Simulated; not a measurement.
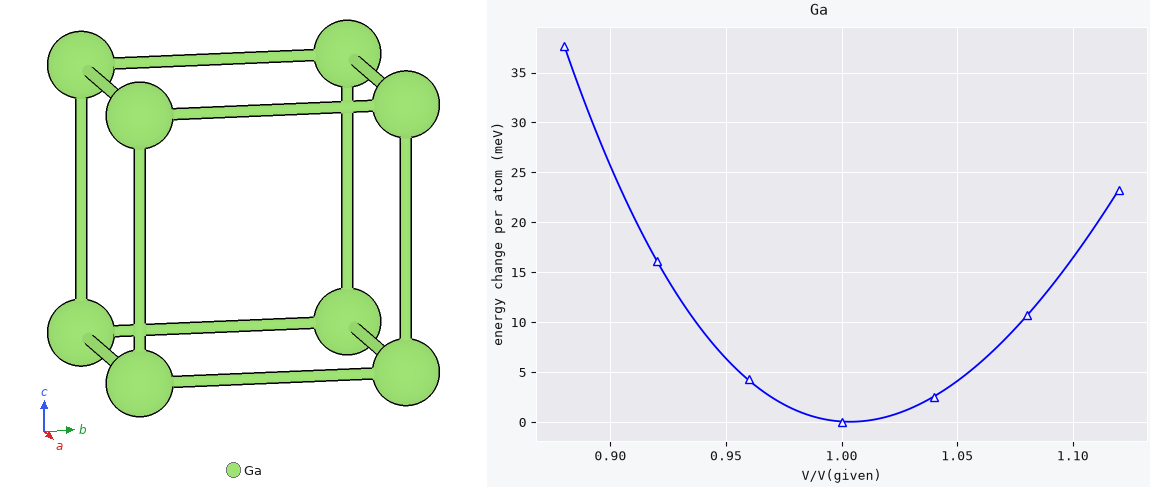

The plot gives the computed energy change per atom against V/V(given) for Ga, space group Pm-3m (No. 221). The conventional cell is drawn beside the plot.

Cell as given: a = 2.831 Å, b = 2.831 Å, c = 2.831 Å, α = 90.00°, β = 90.00°, γ = 90.00°; 1 atom.

Calculation: plane-wave DFT, scalar-relativistic PAW made under PBE with cores redone for the functional, no dispersion; the given relaxed cell is scaled uniformly, energy at zero smearing counts from the unscaled cell, pressure at the given Fermi-Dirac smearing is positive in compression. Level: BLYP, no spin polarisation.

```
       setting     value
   wave cutoff    420 eV
smearing width    0.1 eV
        k mesh  13×13×13
```

V(given) is 22.69 Å³/atom.

Question: Give the fitted equation-of-state parameters.

Answer: A third-order Birch–Murnaghan fit gives V0 = 22.77 Å³/atom, B0 = 28.7 GPa and B′ = 3.5.

Timing: 7 timed runs behind this (BLYP equation of state) needed 1.2 to 1.8 s of wall time each (median 1.5 s), on 2 threads (processor not recorded). The program was a development build.
